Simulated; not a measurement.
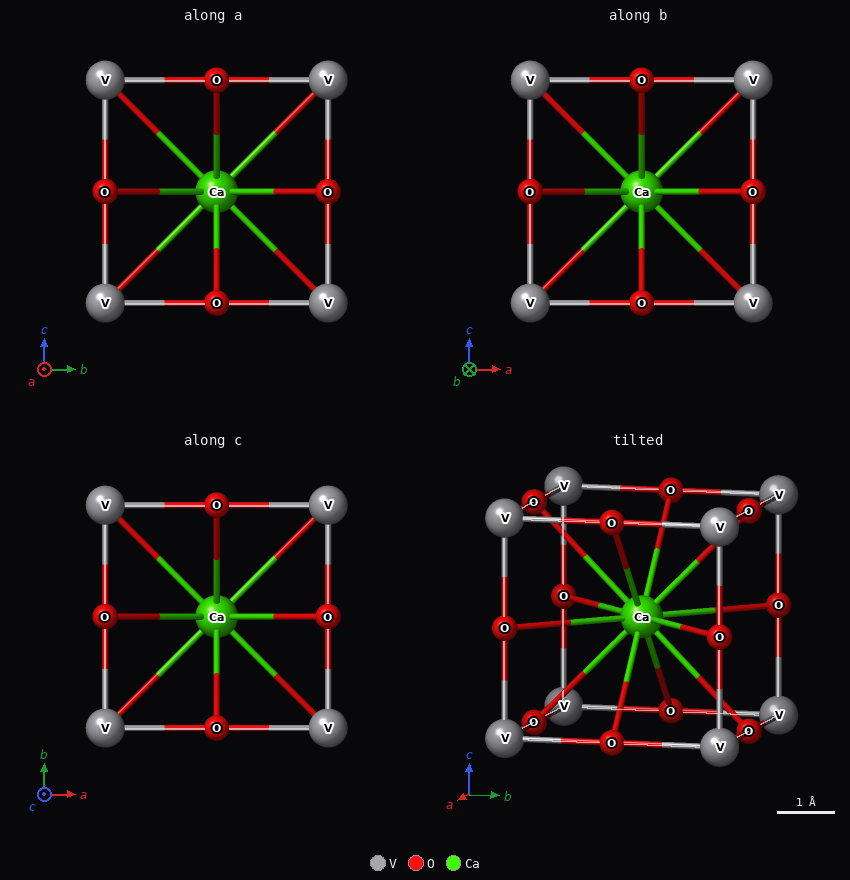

An orthographic ball-and-stick view of the structure, along the a axis, along the b axis, along the c axis and slightly off an axis. The edges of the conventional unit cell are marked.

Lattice parameters: a = 3.9114 Å, b = 3.9114 Å, c = 3.9114 Å, α = 90.000°, β = 90.000°, γ = 90.000°.

Set out the cell and atoms as a CIF in P1 with every atom of the cell.

```cif
data_structure
_symmetry_space_group_name_H-M 'P 1'
_symmetry_Int_Tables_number 1
_cell_length_a 3.9114
_cell_length_b 3.9114
_cell_length_c 3.9114
_cell_angle_alpha 90.000
_cell_angle_beta 90.000
_cell_angle_gamma 90.000
_cell_volume 59.84
loop_
_atom_site_label
_atom_site_type_symbol
_atom_site_fract_x
_atom_site_fract_y
_atom_site_fract_z
_atom_site_occupancy
V1 V 0.0000 0.0000 0.0000 1
O1 O 0.5000 0.0000 0.0000 1
O2 O 0.0000 0.5000 0.0000 1
O3 O 0.0000 0.0000 0.5000 1
Ca1 Ca 0.5000 0.5000 0.5000 1
```

What is drawn is a generated cell, made by putting these elements into a known structure type (the compound may or may not exist in this form); it hasn't been relaxed. The program was used for an electronic-structure calculation on it.

At this level of theory the cell isn't at rest (stretched, at -9 GPa), so its distances can differ from those at equilibrium, the more so the softer the solid.

Run time: the run behind this (5 atoms in its input) needed 70 s of wall time on one thread (processor not recorded). The program was a development build.
